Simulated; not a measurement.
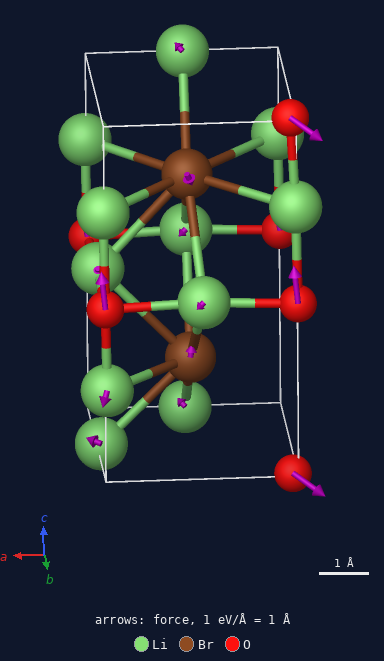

Starting geometry of solid Li3BrO (a generated structure, set up in P1) (coarse preliminary run) with the computed forces as purple arrows. A ball-and-stick model of the cell of the calculation, seen from a free direction.

These are results of DFT PBE, scalar-relativistic, plane waves, PAW, not measurements. (plane-wave cutoff 420 eV; k-point mesh 4 × 4 × 2; occupations gaussian; smearing width 0.1 eV; no spin polarisation; cell and atoms relaxed; force threshold 0.015 eV/Å; at most 120 steps)

> What follows when this structure is relaxed?

It isn't relaxed: the largest force vector, on an O atom, is 0.87 eV/Å. The final displacements follow the starting forces only in part (cosine between the two patterns 0.80). Over 3 accepted moves (4 points after the start) the energy falls by 17.7 meV per atom. Largest force component: 0.8 eV/Å at the start, 0.0014 eV/Å at the end. The pressure goes from −0.20 to −0.03 GPa. The SCF was repeated once at an unchanged geometry on a basis and grid sized afresh for the cell, which shifted the energy by 0.2 meV per atom at most. The largest move relative to the cell is that of an O atom, 0.13 Å roughly along [−3 2 −1]. Largest moves by element: O 0.13 Å, Br 0.12 Å, Li 0.10 Å. The volume changes by −1.4 %, with a 4.015 → 3.991 Å (−0.6 %), b 3.995 → 3.986 Å (−0.2 %), c 8.026 → 7.976 Å (−0.6 %), α 89.5° → 90.0°, β 89.6° → 90.0°, γ 90.8° → 90.0°. Among the contacts that change: Br–Li 2.647 → 2.820 Å, Br–Li 2.993 → 2.820 Å, Li–O 2.159 → 1.994 Å, Li–O 2.136 → 1.996 Å. Among the angles between lasting bonds that change: Li–O–Li 168.6° → 179.9°, O–Li–O 168.6° → 179.9°, Li–O–Li 80.6° → 89.9°. The space group (tolerance 0.01 Å) goes from P1 (No. 1) to Pm-3m (No. 221). The run took 24 s on 1 thread of Intel(R) Xeon(R) Platinum 8488C (Sapphire Rapids) (shared host), peak memory 0.43 GiB.
